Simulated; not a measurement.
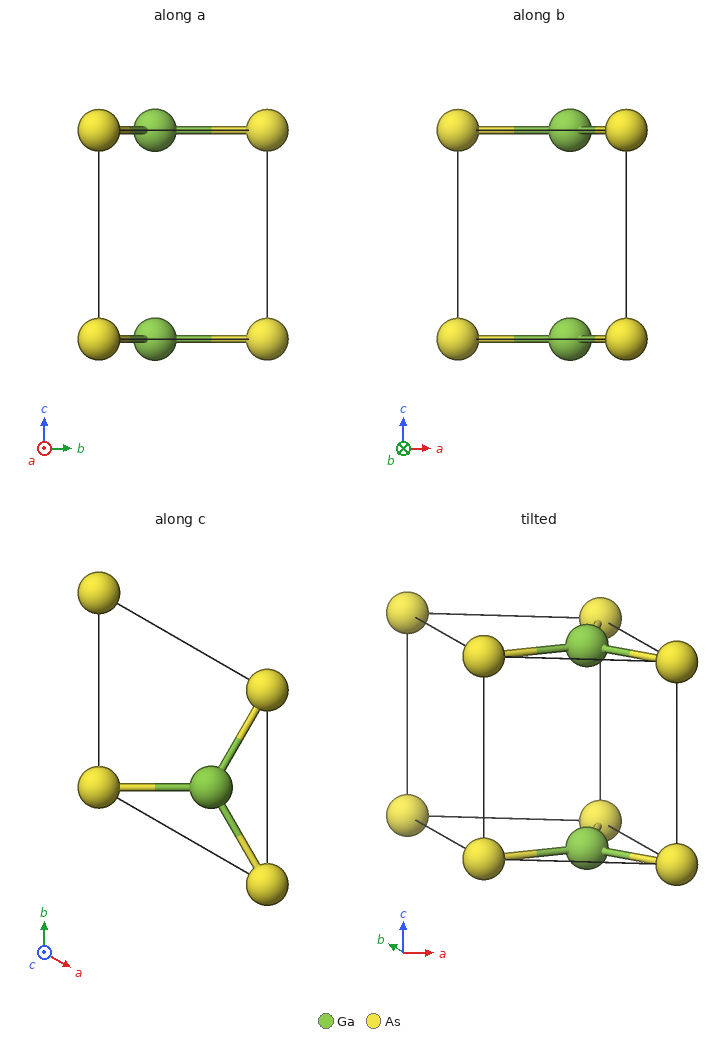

Structure drawing (ball-and-stick), viewed along the a axis, along the b axis, along the c axis and slightly off an axis. The conventional unit cell is outlined; an atom on or near a face, edge or corner is repeated at each equivalent position.

Lattice parameters: a = 4.0726 Å, b = 4.0726 Å, c = 4.3757 Å, α = 90.000°, β = 90.000°, γ = 120.000°.

Convert the drawing into a CIF with its space group and independent sites.

```cif
data_structure
_symmetry_space_group_name_H-M 'P -6 m 2'
_symmetry_Int_Tables_number 187
_cell_length_a 4.0726
_cell_length_b 4.0726
_cell_length_c 4.3757
_cell_angle_alpha 90.000
_cell_angle_beta 90.000
_cell_angle_gamma 120.000
_cell_volume 62.85
loop_
_atom_site_label
_atom_site_type_symbol
_atom_site_symmetry_multiplicity
_atom_site_Wyckoff_symbol
_atom_site_fract_x
_atom_site_fract_y
_atom_site_fract_z
_atom_site_occupancy
Ga1 Ga 1 e 0.6667 0.3333 0.0000 1
As1 As 1 a 0.0000 0.0000 0.0000 1
```

The model was built from a structure type filled with these elements by a generator (whether the compound takes this form wasn't checked). Earlier steps of the study may have refined or changed the cell and positions. It was the input of a calculation with the program.

Cost: the PBE+D3(BJ) single point behind this (2 atoms in its input) needed 3.2 min of wall time on one thread of Arm Neoverse N1, with a peak memory of 0.72 GiB. The command was `dft run input.yaml --threads 1 --pin off --max-ram 2560MiB --backend cpu --events-out ev --progress --plain --runs-dir out`. The host was shared, so the time is rough. The program was a development build.
